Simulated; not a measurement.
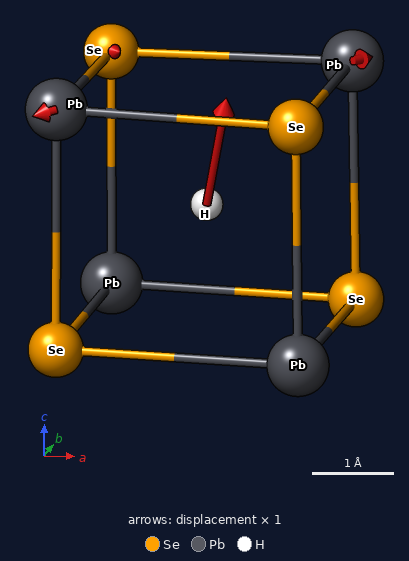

A relaxation of a defect cell of composition Se32Pb32H (cell charge +1). The starting structure is drawn; red arrows show the displacements, at their true length.

A ball-and-stick model of the atoms within 4.2 Å of the atom that moves most (axes of the cell of the calculation (origin shifted)), seen slightly off an axis.

Method: DFT, PBEsol, PAW, plane waves. Set-up: plane-wave cutoff 420 eV; k-point mesh 1 × 1 × 1; mesh shifted by (0.25, 0.25, 0.25); no spin polarisation; atoms relaxed in a fixed cell; force threshold 0.03 eV/Å; at most 80 steps.

> Which element moves most?

Hydrogen: up to 1.57 Å, against 0.35 Å for lead.

> What happened in the run?

After 14 geometry steps the energy has fallen by 1.360 eV per cell of the calculation. Largest force component: 0.27 eV/Å at the start, 0.0084 eV/Å at the end. The forces were under the threshold at step 11 (counted from 0), but the run went on from there. The atom that moves furthest is the H atom (1.57 Å roughly along [1 −1 3]). By element the largest moves are H 1.57 Å, Pb 0.35 Å, Se 0.19 Å. The cell doesn't change. Some distances before and after: H–Se 2.602 → 1.541 Å, Pb–Se 3.036 → 3.261 Å, Pb–Se 3.040 → 3.142 Å, Pb–Se 2.965 → 3.054 Å. New near contacts form, among them: H–Se (2.60 → 1.54 Å).

Limits of the set-up: the cell is charged, on a uniform background, and energies carry no finite-size correction.

The PBEsol relaxation behind this (65 atoms in its input) took 14 s on one NVIDIA GB200 GPU, with 8 threads of Arm Neoverse V2. Launch command: `dft run in.yaml --threads 8 --pin off --max-ram 118750MiB --runs-dir r --events-out ev --progress --plain --backend cuda --devices 0, --max-vram 170GiB`. The host was shared, and the program was a development build.
